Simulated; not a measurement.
**Ti: density, localisation and related maps**

```
CELL_PARAMETERS angstrom
2.65353 0.00000 0.00000
0.00000 2.65353 0.00000
0.00000 0.00000 2.65353
ATOMIC_POSITIONS crystal
Ti 0.00000 0.00000 0.00000
```

Space group Pm-3m; set up as Ti, simple cubic; a generated structure, not necessarily the stable one; changed on purpose from its base cell (volume × 0.96); computed pressure about 3 GPa in this cell; spin-polarised.

These are results of DFT, r2SCAN, plane waves (500 eV) with PAW, scalar-relativistic, not measurements.

The density is the valence pseudo-density of a PAW calculation; it isn't the true density close to the nuclei.

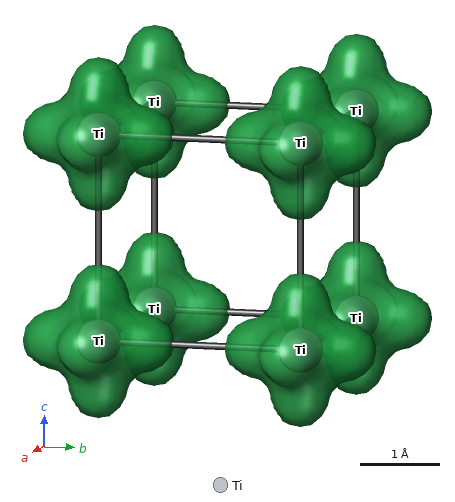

Figure 1. Isosurfaces of the magnetisation density (up minus down) at +0.2 (green) and −0.2 e/Å³ (red), seen slightly off an axis. Sticks mark near contacts.

**Which atoms carry the moments, and with what signs?**

The largest spin moments sit on Ti: +1.2 μB in one cell of 1 atoms: parallel main moments, as the calculation's own cell holds one site of this kind. The cell of the calculation (1 atoms) carries 1.6 μB of net spin moment. Only one sign reaches the isovalue.

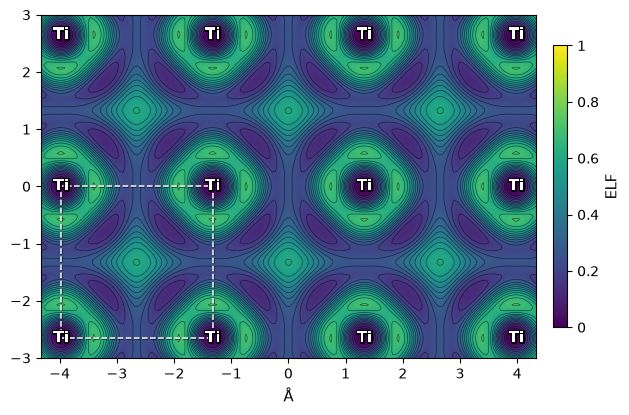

Figure 2. Electron localisation function on the (100) plane of the conventional cell.

**Read the bonding off the picture.**

- The plane passes through Ti nuclei.
- Ti–Ti (2.65 Å): the ELF is about 0.25 at the midpoint; no shared electron pair shows on this line.
- The features right at Ti lie inside the PAW spheres, where the map follows smoothed inner orbitals and isn't to be read closely.

**Does the calculation give a band gap?**

It is metallic or semimetallic at this level of theory: no gap opens.

Run time: a run of the r2SCAN equation of state behind this needed 7 s of wall time on 2 threads of Intel Xeon Platinum 8259CL (Skylake/Cascade Lake), with a peak memory of 0.38 GiB. Launch command: `dft run input.yaml --threads 2 --pin off --max-ram 6144MiB --backend cpu --events-out ev --progress --plain --runs-dir out`. The host was shared, so the time is rough. The program was a development build.
